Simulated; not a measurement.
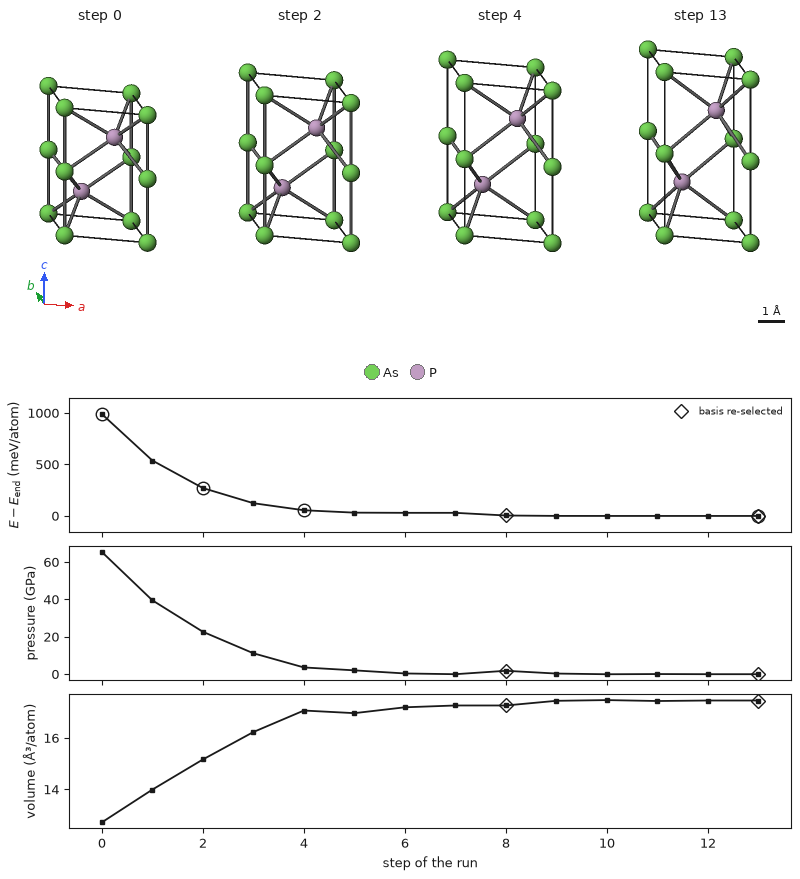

Frames of a relaxation of solid AsP (a generated structure, set up in P6_3/mmc), marked on the history of the run. Style: ball-and-stick. Shown: the cell of the calculation, slightly off an axis.

Case: cell and atoms relaxed from a first guess.

Theory: DFT, PBEsol, PAW with the program's default frozen-core files, scalar-relativistic. (plane-wave cutoff 420 eV; k-point mesh 12 × 12 × 7; occupations fermi dirac; smearing width 0.05 eV; no spin polarisation; cell and atoms relaxed; force threshold 0.005 eV/Å; at most 80 steps)

Describe the path.

Answer. The atoms keep their places relative to the cell (all moves are under 0.005 Å). Cell: a = b 3.396 → 3.517 Å (+3.6 %), c 5.094 → 6.520 Å (+28.0 %). Volume +37.3 %. Near-neighbour distances that change, for instance: As–As 2.547 → 3.260 Å, As–P 2.338 → 2.604 Å. Among the angles between lasting bonds that change: As–P–As 66.0° → 77.5°, P–As–P 93.1° → 85.0°, P–As–P 86.9° → 95.0°. The space group stays P6_3/mmc (No. 194). Over 11 accepted moves (13 points after the start) the energy falls by 990 meV per atom. All forces vanish by symmetry, so only the cell relaxes. Pressure: 65.43 GPa at the start and 0.00 GPa at the end. At 2 points the geometry stayed and the basis and grid were re-selected for the new cell (energy shift of 25.8 meV per atom at most each time). Cost: 56 s on 1 thread of Arm Neoverse V2, on a shared host, peak memory 0.4 GiB. From step 0 to 2: volume +19.2 %, energy −719 meV per atom. From step 2 to 4: volume +12.6 %, energy −216 meV per atom. From step 4 to 13: volume +2.3 %, energy −55.4 meV per atom.

```json
{"step": "0", "E − E(0), meV/atom": "0.00", "pressure, GPa": "65.43", "volume, Å³/atom": "12.720", "note": ""}
{"step": "1", "E − E(0), meV/atom": "-451.33", "pressure, GPa": "39.55", "volume, Å³/atom": "13.994", "note": ""}
{"step": "2", "E − E(0), meV/atom": "-718.81", "pressure, GPa": "22.71", "volume, Å³/atom": "15.165", "note": ""}
{"step": "3", "E − E(0), meV/atom": "-866.08", "pressure, GPa": "11.20", "volume, Å³/atom": "16.233", "note": ""}
{"step": "4", "E − E(0), meV/atom": "-934.47", "pressure, GPa": "3.62", "volume, Å³/atom": "17.070", "note": ""}
{"step": "5", "E − E(0), meV/atom": "-957.83", "pressure, GPa": "2.05", "volume, Å³/atom": "16.968", "note": ""}
{"step": "6", "E − E(0), meV/atom": "-959.62", "pressure, GPa": "0.39", "volume, Å³/atom": "17.196", "note": ""}
{"step": "7", "E − E(0), meV/atom": "-959.69", "pressure, GPa": "-0.01", "volume, Å³/atom": "17.266", "note": ""}
{"step": "8", "E − E(0), meV/atom": "-985.49", "pressure, GPa": "1.82", "volume, Å³/atom": "17.266", "note": "same geometry, new basis"}
{"step": "9", "E − E(0), meV/atom": "-989.48", "pressure, GPa": "0.34", "volume, Å³/atom": "17.448", "note": ""}
{"step": "10", "E − E(0), meV/atom": "-989.79", "pressure, GPa": "-0.03", "volume, Å³/atom": "17.476", "note": ""}
{"step": "11", "E − E(0), meV/atom": "-989.80", "pressure, GPa": "0.07", "volume, Å³/atom": "17.440", "note": ""}
{"step": "12", "E − E(0), meV/atom": "-989.80", "pressure, GPa": "0.00", "volume, Å³/atom": "17.460", "note": ""}
{"step": "13", "E − E(0), meV/atom": "-989.85", "pressure, GPa": "0.00", "volume, Å³/atom": "17.460", "note": "same geometry, new basis"}
```
